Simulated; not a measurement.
Ga$_{2}$AsP

```
CELL_PARAMETERS angstrom
-8.23604 0.00000 -12.03883
0.00000 -3.91880 0.00000
-3.18008 0.00000 5.99048
ATOMIC_POSITIONS crystal
P 0.99842 0.00000 0.66421
P 0.49842 0.50000 0.66421
P 0.75129 0.50000 0.58499
P 0.25129 0.00000 0.58499
Ga 0.81344 0.00000 0.48496
Ga 0.31344 0.50000 0.48496
Ga 0.56634 0.50000 0.40648
Ga 0.06634 0.00000 0.40648
As 0.50103 0.00000 0.16901
As 0.00103 0.50000 0.16901
As 0.74808 0.00000 0.08084
As 0.24808 0.50000 0.08084
Ga 0.81219 0.50000 0.97359
Ga 0.31219 0.00000 0.97359
Ga 0.55920 0.00000 0.88592
Ga 0.05920 0.50000 0.88592
```

Space group Cm; started from the ordered alloy on wurtzite lattice prototype, which need not be the ambient phase.

Computed with DFT, HSE06, plane waves, PAW.

In a PAW calculation such maps are meaningful between the atoms, not at the nuclei.

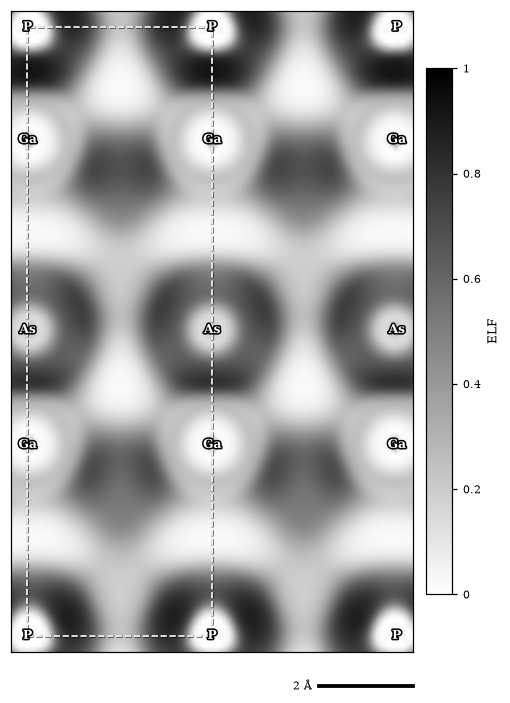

Figure 1. Electron localisation function on the (101̄) plane of the conventional cell.

Question: Interpret the plot.

Answer: The section cuts through P, Ga and As sites. Ga–As (2.44 Å): the ELF peaks at about 0.80 between the atoms (localised, covalent bonding).

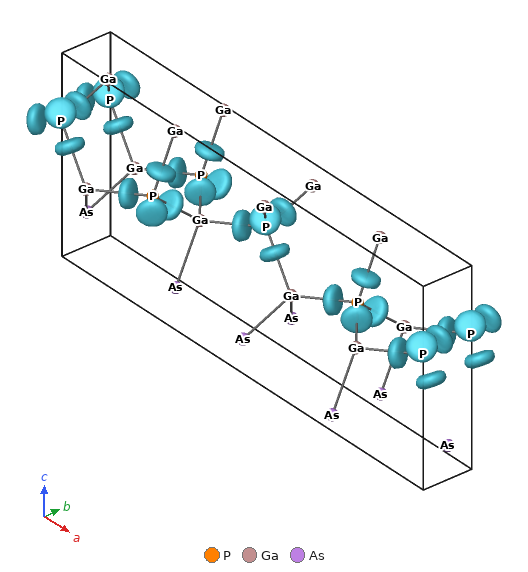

Figure 2. Isosurface of the ELF at 0.85 (cyan), seen slightly off an axis. Core shells and regions of very low density are left out. Sticks mark near contacts.

Question: Identify the bonds, lone pairs and shells in this picture.

Answer: The surface consists of 16 lobes of the valence shell of P pointing towards Ga (polar bonds), counted in one cell of 16 atoms. Regions shared between cells count once.


Ga–P (2.36 Å): the ELF peaks at about 0.90 in the valence shell of P, 0.8 Å from its nucleus, and is about 0.80 at the midpoint. Ga–As (2.42 Å): the ELF peaks at about 0.80 between the atoms: a covalent bond.

Question: Metal or insulator at this level of theory?

Answer: It is gapped, with a Kohn–Sham gap of 1.8 eV on the k-point mesh, an upper bound to the gap of this method.

Timing: the HSE06 single point behind this (8 atoms in its input) took 6.2 min (wall time) on 4 threads of Arm Neoverse V1, with a peak memory of 4.8 GiB. Launch command: `dft run input.yaml --threads 4 --pin off --max-ram 6451MiB --backend cpu --events-out ev --progress --plain --runs-dir out`. The host was shared, so the time is rough. The program was a development build.
